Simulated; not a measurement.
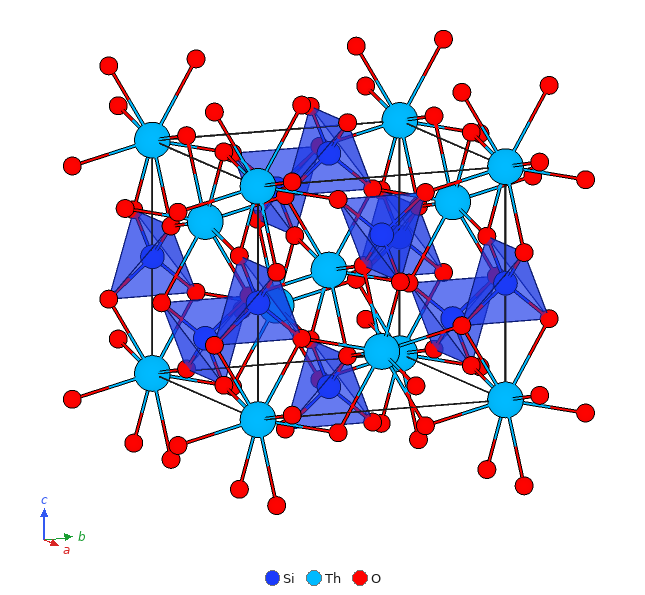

This polyhedral model is shown slightly off an axis. One conventional unit cell is framed, with atoms on its boundary repeated. Some neighbours outside the box are added.

ThSiO4, space group I4_1/amd (No. 141), a = 7.197 Å, b = 7.197 Å, c = 6.352 Å, α = 90.00°, β = 90.00°, γ = 90.00°. The structure was taken from a structure type known for this compound. Earlier steps of the study may have refined or changed the cell and positions. An electronic-structure calculation with the program was run on it.

This one geometry was computed with an electronic-structure code (DFT, plane waves, PAW) at four levels of theory: PBE with spin-orbit coupling, LDA, PBEsol and r2SCAN.

Question: Which level gives the highest pressure at this volume, and what does that say about its equilibrium volume?

Answer: Highest: PBE with spin-orbit coupling (-0.1 GPa), which points to the largest equilibrium volume. Lowest, with the smallest volume: LDA (-8.7 GPa). Levels within 0.5 GPa of each other can't be told apart.

Question: How does the band gap change with the level of theory?

Answer: LDA: a gap of 4.82 eV on the k-mesh; PBEsol: a gap of 4.85 eV on the k-mesh; PBE with spin-orbit coupling: a gap of 4.95 eV on the k-mesh; r2SCAN: a gap of 5.58 eV on the k-mesh.

Question: Collect the results in a table.

Answer:
| level | cutoff (eV) | k-mesh of the run's cell | gap (eV) | pressure (GPa) |
| --- | --- | --- | --- | --- |
| PBE with spin-orbit coupling | 420 | 4×4×4 | 4.95 | -0.1 |
| LDA | 420 | 4×4×4 | 4.82 | -8.7 |
| PBEsol | 420 | 4×4×4 | 4.85 | -4.5 |
| r2SCAN | 500 | 4×4×4 | 5.58 | -3.4 |

Gaps are taken on the k-mesh, the band path or extra points of each run.

Wall time of the runs with 12 atoms in the input: PBEsol single point, 1.3 s; LDA single point, 1.4 s; r2SCAN single point, 2.4 s; PBE single point with spin-orbit coupling, 7.3 s. They ran on 8 threads (processor not recorded). The times give a sense of scale, and aren't a controlled comparison. The program was a development build.
